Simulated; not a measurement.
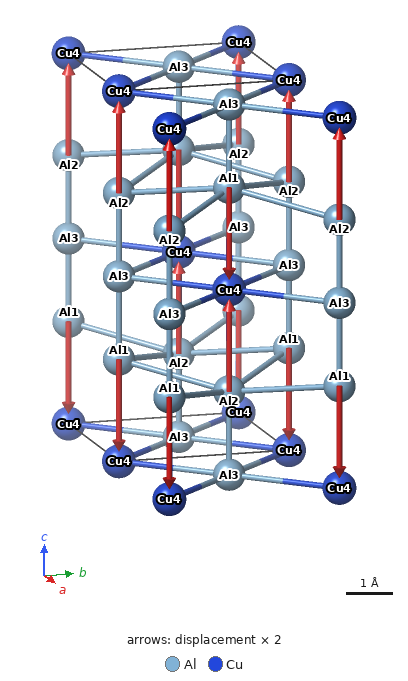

A relaxation of crystalline Al$_{3}$Cu (a generated structure, set up in I4/mmm) (coarse preliminary run). The starting structure is drawn; red arrows show the displacements (the part carried along by the change of the cell is left out), magnified 2 times.

A ball-and-stick model of the conventional cell (2 times the calculation's cell), repeated 2 × 1 × 1 with one cell outlined, seen slightly off an axis. Lengths and directions refer to the drawn axes.

These are results of an electronic-structure code, DFT PBE, scalar-relativistic, plane waves, PAW, not measurements.

Input file:
```yaml
crystal:
  lattice:
    - [-1.94300383, 1.94300383, 4.15923663]
    - [1.94300383, -1.94300383, 4.15923663]
    - [1.94300383, 1.94300383, -4.15923663]
  atoms:
    - { symbol: Al, position: [0.27513621, 0.27513621, 0.0] }
    - { symbol: Al, position: [0.72486379, 0.72486379, 0.0] }
    - { symbol: Al, position: [0.5, 0.5, 0.0] }
    - { symbol: Cu, position: [0.0, 0.0, 0.0] }
basis:
  ecutwfc: 420
kpoints:
  mp_grid: { grid: [6, 6, 6] }
hamiltonian:
  xc: pbe
scf:
  occupations: { method: gaussian, width: 0.1 }
  lower_state_search: "off"
output:
  forces: true
  stress: true
  eigenvalues: true
relax:
  adjacent_minimum: "off"
  f_tol: 0.04
  max_steps: 70
  cell: { stress_tol: 0.4 }
```

Command:
```bash
dft run input.yaml --threads 1 --pin off --max-ram 2560MiB --backend cpu --events-out ev --progress --plain --runs-dir out
```

**Which element moves most?**

Aluminium: up to 1.04 Å, against 0.00 Å for copper.

**Describe the change and its energy.**

The energy falls by 6.860 eV per cell of the calculation in 16 accepted moves (19 points after the start). Largest force component: 11 eV/Å at the start, 0.0012 eV/Å at the end. The pressure goes from 40.34 to 0.14 GPa. At 3 points the geometry stayed and the basis and grid were re-selected for the new cell (energy shift of 0.127 eV per cell of the calculation at most each time). The largest moves relative to the cell, 1.04 Å, are those of Al1 and Al2. Al2 goes along +c. Cu stays in place. The drawn cell changes as follows: a = b 3.886 → 3.387 Å (−12.8 %), c 8.318 → 12.501 Å (+50.3 %); the volume changes by +14.2 %. Some distances before and after: Al1–Al3 1.871 → 3.849 Å, Al3–Cu4 2.748 → 2.395 Å, Al1–Cu4 2.289 → 2.401 Å, Al1–Al2 2.779 → 2.799 Å. Near contacts open: Al1–Al3 (1.87 → 3.85 Å), Al2–Al3 (1.87 → 3.85 Å). Among the angles between lasting bonds that change: Al2–Al1–Al2 162.7° → 117.7°, Al2–Al1–Cu4 81.3° → 121.2°, Al2–Al1–Al2 88.7° → 74.5°. The space group stays I4/mmm (No. 139). The run took 56 s on 1 thread of Arm Neoverse V2, on a shared host, peak memory 0.4 GiB.
